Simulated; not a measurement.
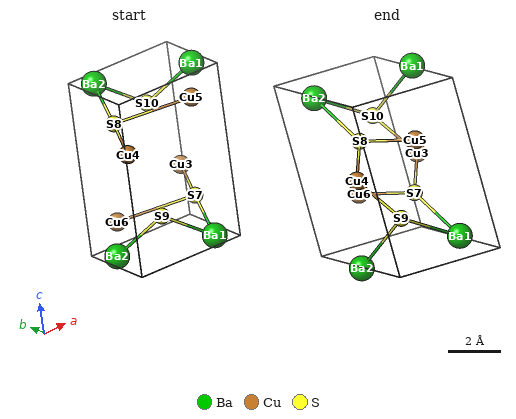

The structure of solid BaCu2S2 (built on the NbSe2Cl2-2 type type) before (left) and after (right) a relaxation, at one scale.

A ball-and-stick model of the cell of the calculation, seen slightly off an axis.

Level of theory: DFT, PBEsol, plane waves, PAW. (plane-wave cutoff 420 eV; k-point mesh 4 × 4 × 4; occupations fermi dirac; smearing width 0.03 eV; no spin polarisation; cell and atoms relaxed; force threshold 0.01 eV/Å; at most 120 steps)

Q: What changed between the two?

A: The run was cut off at its time limit before the relaxation converged, so the last structure is only a point on the way. Over 10 geometry steps the energy falls by 2520 meV per atom. The largest force component goes from 6.6 to 0.66 eV/Å. The pressure goes from 35.94 to −0.47 GPa. The largest moves relative to the cell, 1.34 Å, are those of Cu5 and Cu6. Cu6 goes along [2 −2 3]. By element the largest moves are Cu 1.34 Å, S 1.20 Å, Ba 0.49 Å. The volume changes by +9.4 %, with a 5.854 → 5.340 Å (−8.8 %), b 6.014 → 6.446 Å (+7.2 %), c 6.969 → 7.030 Å (+0.9 %), α 66.4° → 64.3°, β 69.3° → 81.2°, γ 60.9° → 75.5°. Among the contacts that change: S7–S8 2.824 → 5.000 Å, S9–S10 2.826 → 4.767 Å, Cu3–Cu4 4.140 → 2.305 Å, Ba1–S9 4.334 → 2.915 Å. New near contacts form: Ba1–S9 (4.33 → 2.92 Å), Ba2–S10 (4.33 → 2.92 Å), Cu3–Cu4 (4.14 → 2.31 Å), Cu3–S10 (3.38 → 2.25 Å). Near contacts open: Cu3–Cu6 (2.08 → 2.76 Å), Cu4–Cu5 (2.08 → 2.76 Å). Among the angles between lasting bonds that change: S7–Ba2–S8 72.1° → 107.9°, Ba1–S8–Ba2 107.9° → 72.1°, S9–Ba2–S10 72.0° → 99.8°. The space group stays P-1 (No. 2).

The PBEsol relaxation behind this (10 atoms in its input) was stopped at its time limit after 5.7 min of wall time on 4 threads of Intel Xeon at 2.5 GHz (Skylake/Cascade Lake), with a peak memory of 0.94 GiB. The command was `dft run input.yaml --threads 4 --pin off --max-ram 4608MiB --backend cpu --events-out ev --progress --plain --runs-dir out`. The host was shared, so the time is rough. The program was a development build.
